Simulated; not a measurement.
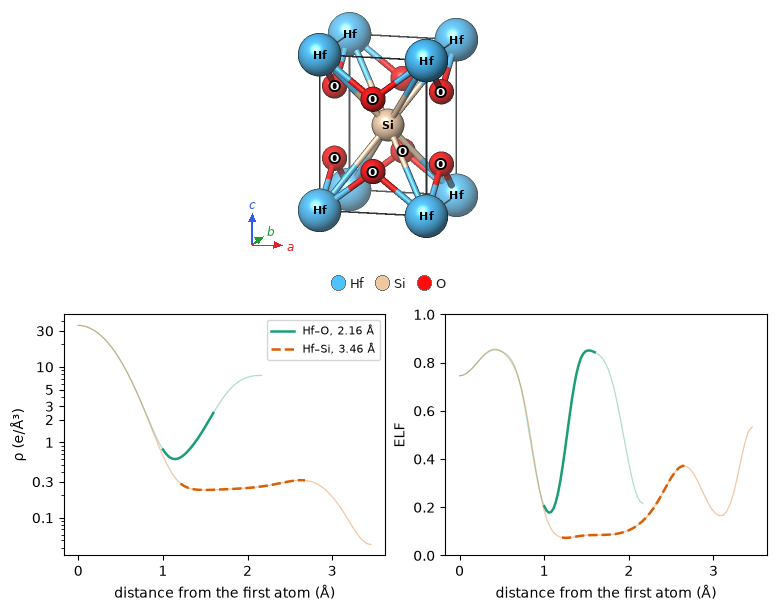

*HfSiO4. Valence electron density and electron localisation function along straight lines between neighbouring atoms. Thin, pale parts lie inside the atomic spheres. The structure is drawn too.*

Space group P4/mmm; a structure generated by program, which may or may not match a known phase.

Level of theory: DFT PBE, scalar-relativistic, plane waves, PAW.

In a PAW calculation such maps are meaningful between the atoms, not at the nuclei.

What can be read from the curves?

Answer. Hf–O (2.16 Å): ρ at the midpoint is about 0.63 e/Å³; the ELF peaks at about 0.85 in the valence shell of O, 0.6 Å from its nucleus, and drops to about 0.20 between the two atoms (no shared electron pair shows on this line).
Hf–Si (3.46 Å): the density is about 0.24 e/Å³ at the midpoint; the ELF is about 0.10 at the midpoint: no localised pair shows between them.

Run time: the PBE cell relaxation behind this (6 atoms in its input) took 68 s on one thread of Intel Xeon at 2.7 GHz, with a peak memory of 0.53 GiB. The host was shared, so the time is rough. The program was a development build.
